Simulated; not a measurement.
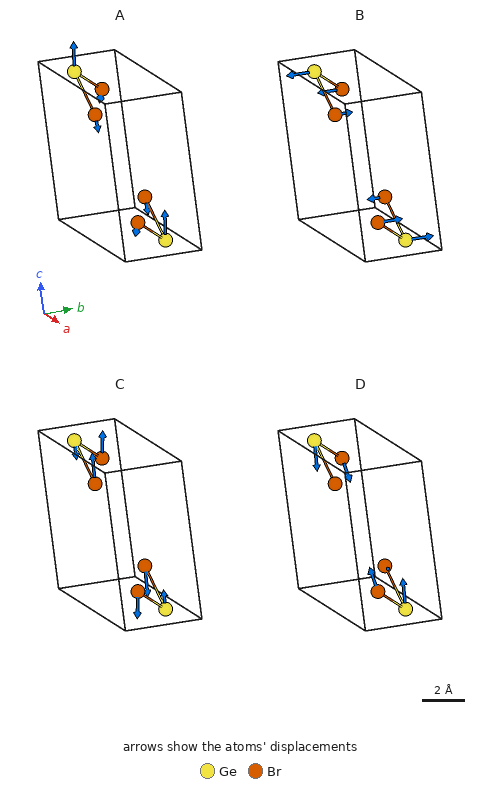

Four optical modes of crystalline GeBr2 (a generated structure) at the zone centre, in no order. Displacements are drawn as blue arrows; their common scale and sign are arbitrary. Style: ball-and-stick. Shown: the cell of the calculation, slightly off an axis.

Level of theory: DFT PBE, scalar-relativistic, plane waves, PAW. Set-up: plane-wave cutoff 420 eV; k-point mesh 4 × 8 × 4; occupations fixed; no spin polarisation.

Frequencies are those without the non-analytic (LO–TO) term.

**Rank the modes by frequency, softest first.**

D (41 cm⁻¹), B (56 cm⁻¹), C (131 cm⁻¹), A (195 cm⁻¹). D, A_g: Atoms of one kind move against one another, with no net shift of any sublattice; the kinetic energy is shared as Ge 55 %, Br 45 %. B, B_g: All motion is along b; atoms of one kind move against one another, with no net shift of any sublattice; it mainly bends the Br–Ge bonds; the kinetic energy is shared as Br 53 %, Ge 47 %. C, A_g: Atoms of one kind move against one another, with no net shift of any sublattice; the kinetic energy is shared as Br 87 %, Ge 13 %. A, B_u: The kinetic energy is shared as Ge 65 %, Br 35 %.

Limits of the set-up: without a dispersion correction the spacing of layers or molecules that only dispersion holds together is unreliable.

Timing: a run of the PBE phonon calculation behind this needed 5.8 min (wall time) on 4 threads of Arm Neoverse V2, with a peak memory of 2.4 GiB. Launch command: `dft run input.yaml --threads 4 --pin off --max-ram 8192MiB --backend cpu --events-out ev --progress --plain --runs-dir out`. The host was shared, so the time is rough. The program was a development build.
